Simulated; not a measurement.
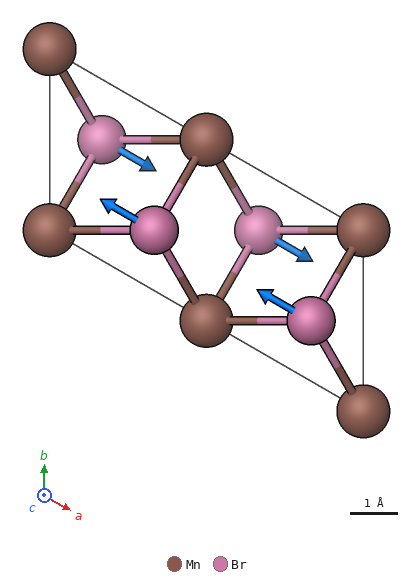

One vibrational mode of a free-standing layer of MnBr2 (a generated structure) at the zone centre. The blue arrows are the displacements of the atoms (eigenvector over the root of the mass), of arbitrary overall length and sign. Style: ball-and-stick. Shown: the 2 × 1 repeat of the cell, outlined in the plane, without the vacuum, along the c axis.

These are results of an electronic-structure code, DFT PBE, scalar-relativistic, plane waves, PAW, not measurements.

The input:
```yaml
crystal:
  lattice:
    - [3.8861951416, 0.0, 0.0]
    - [-1.9430975708, 3.3655437167, 0.0]
    - [0.0, 0.0, 30.076566]
  atoms:
    - { symbol: Mn, position: [0.0, 0.0, 0.299236], spin: 4.88 }
    - { symbol: Br, position: [0.3333333333, 0.6666666667, 0.2490629886], spin: 0.12 }
    - { symbol: Br, position: [0.6666666667, 0.3333333333, 0.3494090114], spin: 0.12 }
  periodic: [true, true, false]
basis:
  ecutwfc: 420
kpoints:
  mp_grid: { grid: [12, 12, 1] }
hamiltonian:
  xc: pbe
scf:
  occupations: { method: gaussian, width: 0.02 }
output:
  eigenvalues: true
  populations: true
magnetization:
  spin_polarized: true
phonons:
  method: dfpt
  eigenvectors: true
```

Launched with:
```bash
dft run input.yaml --threads 1 --pin off --max-ram 3072MiB --backend cpu --events-out ev --progress --plain --runs-dir out
```

Frequencies are those without the non-analytic (LO–TO) term.

Q: Give the symmetry, activity and frequency of this mode.

A: This is the E_g mode (doubly degenerate; one member of the set is drawn) at 9.6 meV, the lowest optical level, Raman-active by symmetry. The Mn atoms stay at rest; all motion is along a of the drawn cell; atoms of one kind move against one another, with no net shift of their sublattice.

The PBE phonon run behind this took 8.9 min of wall time on one thread of Intel Xeon Platinum 8223CL (Skylake/Cascade Lake), with a peak memory of 2.1 GiB. The host was shared, so the time is rough. The program was a development build.
